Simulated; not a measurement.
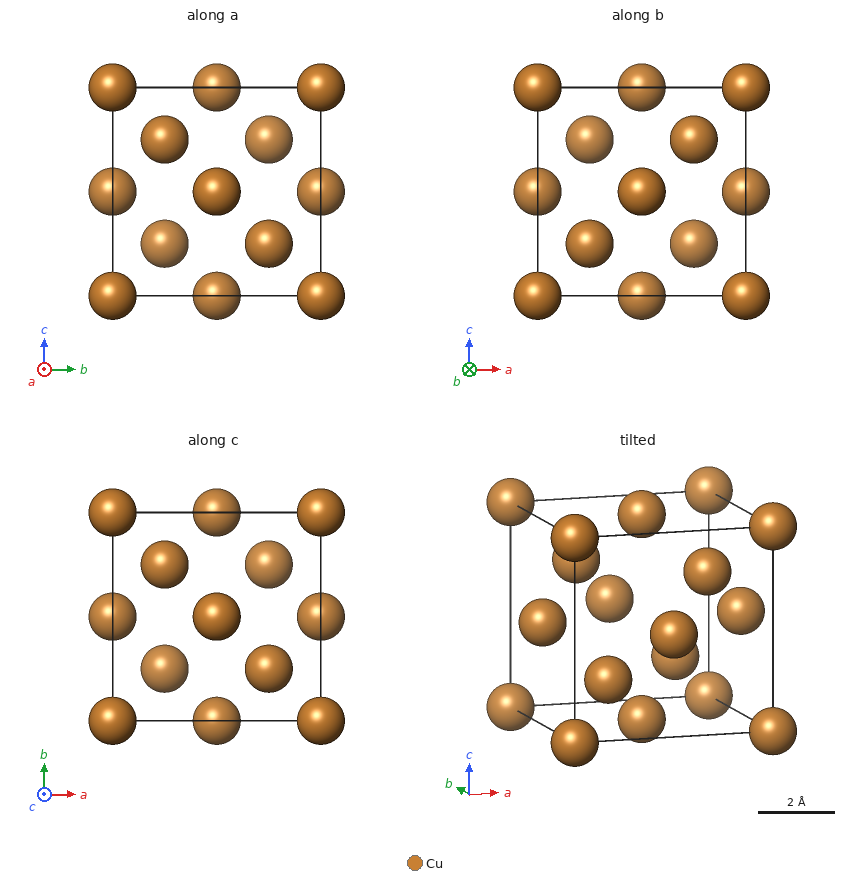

An orthographic spheres-only view of the structure, along the a axis, along the b axis, along the c axis and slightly off an axis. The frame is the conventional unit cell; atoms at its boundary are shown with their periodic copies.

Lattice parameters: a = 5.4894 Å, b = 5.4894 Å, c = 5.4894 Å, α = 90.000°, β = 90.000°, γ = 90.000°.

From the views, write a CIF in P1 with every atom of the cell.

Answer.
```cif
data_structure
_symmetry_space_group_name_H-M 'P 1'
_symmetry_Int_Tables_number 1
_cell_length_a 5.4894
_cell_length_b 5.4894
_cell_length_c 5.4894
_cell_angle_alpha 90.000
_cell_angle_beta 90.000
_cell_angle_gamma 90.000
_cell_volume 165.42
loop_
_atom_site_label
_atom_site_type_symbol
_atom_site_fract_x
_atom_site_fract_y
_atom_site_fract_z
_atom_site_occupancy
Cu1 Cu 0.7500 0.7500 0.2500 1
Cu2 Cu 0.0000 0.5000 0.5000 1
Cu3 Cu 0.7500 0.2500 0.7500 1
Cu4 Cu 0.0000 0.0000 0.0000 1
Cu5 Cu 0.2500 0.7500 0.7500 1
Cu6 Cu 0.5000 0.5000 0.0000 1
Cu7 Cu 0.2500 0.2500 0.2500 1
Cu8 Cu 0.5000 0.0000 0.5000 1
```

Its origin is a structure type filled with this element by a generator (whether the element takes this form wasn't checked). Earlier steps of the study may have refined or changed the cell and positions. A calculation with the program used it as input.

The revPBE equation of state behind this (2 atoms in its input) needed 1.4 s on 2 threads of Arm Neoverse V2. The host was shared, and the program was a development build.
